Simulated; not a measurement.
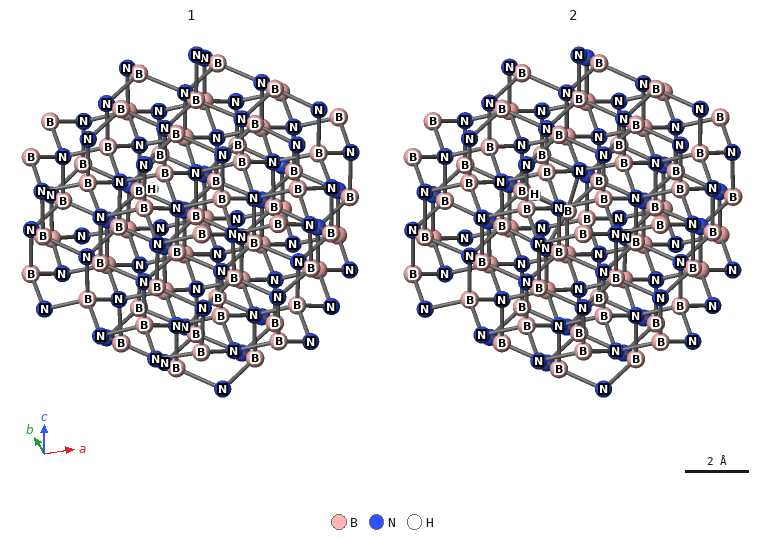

Two geometries of a defect cell of composition B₄₈N₄₈H (cell charge −1), drawn at one scale. One is the start of a relaxation, the other its converged end. Style: ball-and-stick. Shown: the atoms within 5.8 Å of the atom that moves most (axes of the cell of the calculation (origin shifted)), from a free direction.

All numbers below come from DFT, PBEsol, PAW, plane waves. Settings: plane-wave cutoff 420 eV; k-point mesh 1 × 1 × 1; mesh shifted by (0.25, 0.25, 0.25); no spin polarisation; atoms relaxed in a fixed cell; force threshold 0.03 eV/Å; at most 80 steps.

Question: Which geometry has the lower energy?

Answer: Structure 2 is the relaxed one. The energy falls by 3.639 eV per cell of the calculation in 11 geometry steps. Largest force component: 3 eV/Å at the start, 0.018 eV/Å at the end. A B atom moves most: 0.37 Å along [−2 1 1]. Largest moves by element: B 0.37 Å, H 0.21 Å, N 0.12 Å. The lattice vectors keep their values. Near-neighbour distances that change, for instance: B–H 1.645 → 1.175 Å, B–N 1.605 → 2.040 Å, B–B 2.553 → 2.219 Å, B–B 2.517 → 2.211 Å. New near contacts form, among them: B–H (1.64 → 1.17 Å). Among the angles between lasting bonds that change: B–N–B 110.0° → 90.2°, B–N–B 108.6° → 90.7°, B–N–B 111.1° → 122.5°. The run took 8.1 s on 1 × NVIDIA GB200 with 8 threads of Arm Neoverse-V2, peak memory 1.8 GiB.

Limits of the set-up: the periodic images lie only 7.6 Å apart, so the values are limited by the cell's size; the cell is charged, on a uniform background, and energies carry no finite-size correction.
